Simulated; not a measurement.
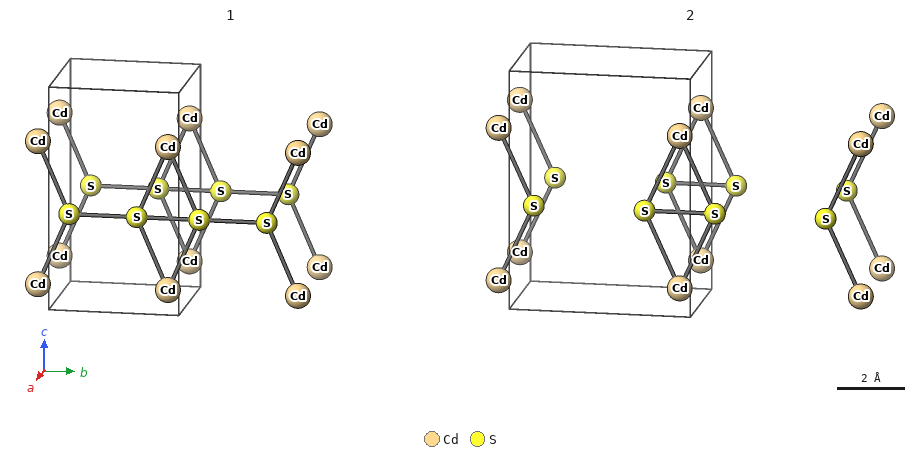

Two geometries of solid CdS (a generated structure, set up in Pmmm) (coarse preliminary run), drawn at one scale. One is the start of a relaxation, the other its converged end. A ball-and-stick model of the cell of the calculation, repeated 2 × 2 × 1 with one cell outlined, seen slightly off an axis.

All numbers below come from DFT PBE, scalar-relativistic, plane waves, PAW. (plane-wave cutoff 420 eV; k-point mesh 6 × 4 × 4; occupations gaussian; smearing width 0.1 eV; no spin polarisation; cell and atoms relaxed; force threshold 0.04 eV/Å; at most 70 steps)

**Which one is relaxed?**

Structure 2 is the relaxed one. The largest moves relative to the cell, 0.25 Å, are those of S atoms. By element the largest moves are S 0.25 Å, Cd 0.01 Å. Cell: a 3.605 → 3.529 Å (−2.1 %), b 3.980 → 5.544 Å (+39.3 %), c 6.909 → 7.389 Å (+7.0 %). Volume +45.8 %. Among the contacts that change: S–S 2.068 → 3.388 Å, S–S 1.913 → 2.155 Å, Cd–Cd 2.471 → 2.658 Å, Cd–S 2.416 → 2.599 Å. Near contacts open: S–S (2.07 → 3.39 Å). Among the angles between lasting bonds that change: Cd–S–Cd 133.4° → 131.0°. The space group stays Pmmm (No. 47). Over 12 accepted moves (14 points after the start) the energy falls by 690 meV per atom. Largest force component: 2.2 eV/Å at the start, 0.011 eV/Å at the end. The pressure goes from 20.20 to 0.09 GPa. At 2 points the geometry stayed and the basis and grid were re-selected for the new cell (energy shift of 22.4 meV per atom at most each time). The run took 5.4 min on 1 thread of Intel(R) Xeon(R) Processor @ 2.50GHz (Skylake/Cascade Lake) (shared host), peak memory 0.47 GiB.

Limits of the set-up: the k-point mesh may be coarse for a cell with partly filled bands; without a dispersion correction the spacing of layers or molecules that only dispersion holds together is unreliable.
